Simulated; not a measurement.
**ZnCd$_{3}$Te$_{4}$: density, localisation and related maps**

The calculation's input:

```
crystal:
  lattice:
    - [4.449426985, 0.0, 0.0]
    - [0.0, 4.449426985, 0.0]
    - [0.0, 0.0, 12.6803404296]
  atoms:
    - { symbol: Zn, position: [0.0, 0.0, 0.0] }
    - { symbol: Cd, position: [0.5, 0.5, 0.7592756493] }
    - { symbol: Cd, position: [0.0, 0.0, 0.5] }
    - { symbol: Cd, position: [0.5, 0.5, 0.2407243507] }
    - { symbol: Te, position: [0.5, 0.0, 0.6296518532] }
    - { symbol: Te, position: [0.0, 0.5, 0.3703481468] }
    - { symbol: Te, position: [0.5, 0.0, 0.1104542458] }
    - { symbol: Te, position: [0.0, 0.5, 0.8895457542] }
basis:
  ecutwfc: 420
kpoints:
  mp_grid: { grid: [6, 6, 2] }
hamiltonian:
  xc: pbe
scf:
  occupations: { method: gaussian, width: 0.02 }
output:
  forces: true
  stress: true
  eigenvalues: true
  write_density: true
  write_potential: true
  elf: true
  volumetric_format: npy
relax:
  adjacent_minimum: "off"
  f_tol: 0.01
  max_steps: 30
  cell: { stress_tol: 0.1, fix: [volume] }
```

Run with:

```sh
dft run input.yaml --threads 4 --pin off --max-ram 8192MiB --backend cpu --events-out ev --progress --plain --runs-dir out
```

Below, planes, directions and counts refer to the conventional cell (a = 4.45 Å, b = 4.45 Å, c = 12.69 Å, α = 90.00°, β = 90.00°, γ = 90.00°).

The fields are those of the run's last geometry, not of the input's.

Space group P-4m2; a structure generated by program, which may or may not match a known phase; changed on purpose from its base cell (volume × 0.91, shape and atoms relaxed); computed pressure about 4 GPa in this cell.

Theory: DFT PBE, scalar-relativistic, plane waves, PAW.

Core electrons are frozen (PAW), and the valence fields are smoothed inside the atomic spheres.

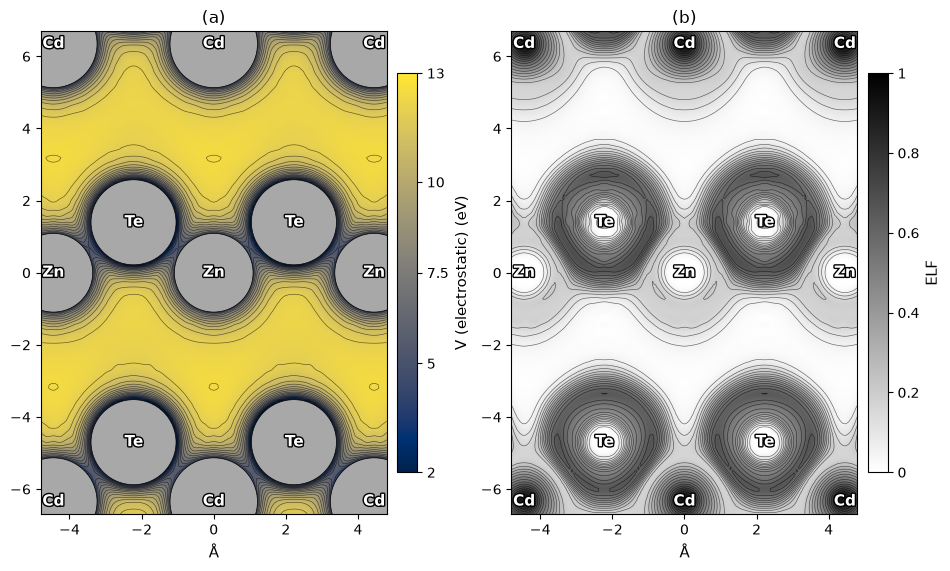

Figure 1. (a) electrostatic potential (local pseudopotential plus Hartree) felt by an electron; (b) ELF on the (010) plane of the conventional cell. Grey discs cover the atomic cores in the potential map.

Question: What does the map show?

Answer: The section cuts through Zn, Cd and Te sites. Zn–Te (2.63 Å): the ELF is about 0.65 at the midpoint. Cd–Te (2.77 Å): the ELF is about 0.50 at the midpoint and 0.20 at its lowest between the atoms. The features right at Cd lie inside the PAW spheres, where the map follows smoothed inner orbitals and isn't to be read closely. Outside the cores the potential energy rises away from the atoms and is highest about 2.7 Å from the nearest atoms; its zero is arbitrary.

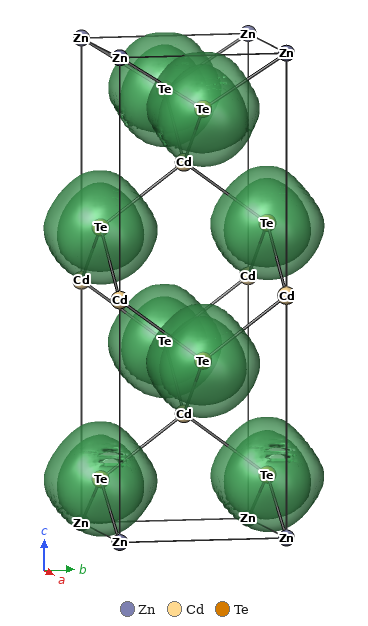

Figure 2. Isosurface of the ELF at 0.6 (green), seen slightly off an axis. Only the valence region is drawn (cores and ρ < 0.01 e/Å³ removed). Sticks mark near contacts.

Question: Describe the localisation domains.

Answer: At this value the surface marks out four regions wrapped around Te (the valence shell of each), counted in one cell of 8 atoms. Regions shared between cells count once.

Question: Does the calculation give a band gap?

Answer: It is gapped, with a Kohn–Sham gap of 0.94 eV on the k-point mesh, an upper bound to the gap of this method.

Cost: the PBE fixed-volume relaxation behind this (8 atoms in its input) took 23 s of wall time on 4 threads of Intel Xeon 6975P-C (Granite Rapids), with a peak memory of 0.94 GiB. The host was shared with other jobs. The program was a development build.
